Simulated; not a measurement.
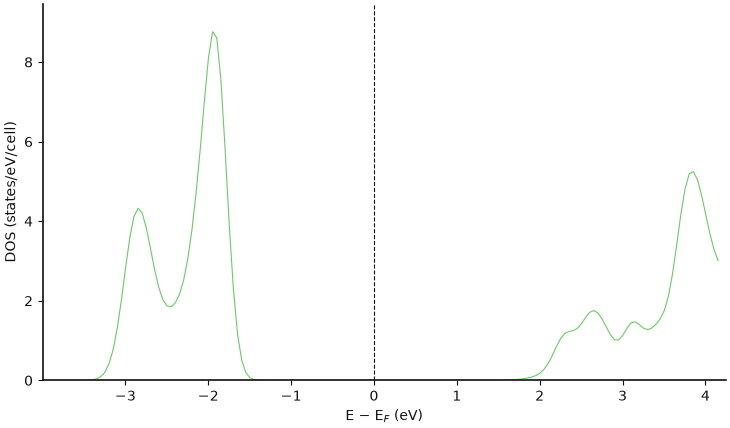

What does this figure show?

Density of states of CaSe, space group Imm2, 2 atoms in the cell, zincblende type, shear (xy) strain +0.5%. Computed with an electronic-structure code: DFT, r2SCAN, plane waves, PAW, no spin polarisation, 6×6×6 k mesh, 500 eV cutoff. Energies are counted from the Fermi level, put mid-gap where there is a gap. The curve is built from the levels of the k mesh with Gaussians 0.3 eV wide, which also blur the band edges.

There is a gap; over the k points computed it is 3.69 eV (indirect; the smallest direct gap is 3.78 eV). The upper group of valence states starts about 1.2 eV under the valence-band top (which lies at −1.8 eV on this axis), with a gap beneath it; it holds about 6 electrons a cell. Within the window shown, the tallest peak of the filled states lies 0.1 eV under the valence-band top, at about 8.8 states per eV and cell.

The r2SCAN single point behind this (2 atoms in its input) took 4.9 s (wall time) on 4 threads of Arm Neoverse V1. The host was shared, so the time is rough. The program was a development build.
